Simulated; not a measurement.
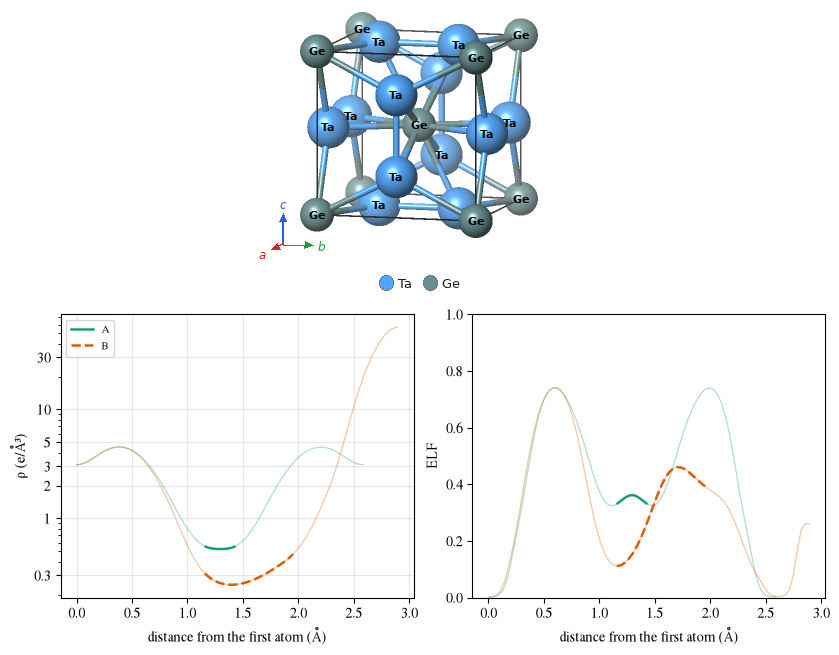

The picture shows: Ta3Ge. Valence pseudo-density and ELF along straight lines between neighbouring atoms. Thin, pale parts lie inside the atomic spheres. The structure is drawn too.

Space group Pm-3n; a structure generated by program, which may or may not match a known phase.

The calculation used an electronic-structure code, DFT PBE, scalar-relativistic, plane waves, PAW.

In a PAW calculation such maps are meaningful between the atoms, not at the nuclei.

```
CELL_PARAMETERS angstrom
5.17475 0.00000 0.00000
0.00000 5.17475 0.00000
0.00000 0.00000 5.17475
ATOMIC_POSITIONS crystal
Ta 0.25000 0.00000 0.50000
Ta 0.50000 0.75000 0.00000
Ta 0.75000 0.00000 0.50000
Ta 0.50000 0.25000 0.00000
Ta 0.00000 0.50000 0.75000
Ta 0.00000 0.50000 0.25000
Ge 0.00000 0.00000 0.00000
Ge 0.50000 0.50000 0.50000
```

**Which curve belongs to which contact (Ta–Ge and Ta–Ta)? The first atom named is at distance zero.**

Curve A: Ta–Ta (2.59 Å): the density is about 0.52 e/Å³ at the midpoint; the ELF is about 0.35 at the midpoint. Curve B: Ta–Ge (2.89 Å): ρ at the midpoint is about 0.25 e/Å³; the ELF is about 0.30 at the midpoint; no shared electron pair shows on this line.

Cost: the PBE single point behind this (8 atoms in its input) needed 2.1 min on one thread of Arm Neoverse V2, with a peak memory of 0.74 GiB. The command was `dft run input.yaml --threads 1 --pin off --max-ram 2560MiB --backend cpu --events-out ev --progress --plain --runs-dir out`. The host was shared with other jobs. The program was a development build.
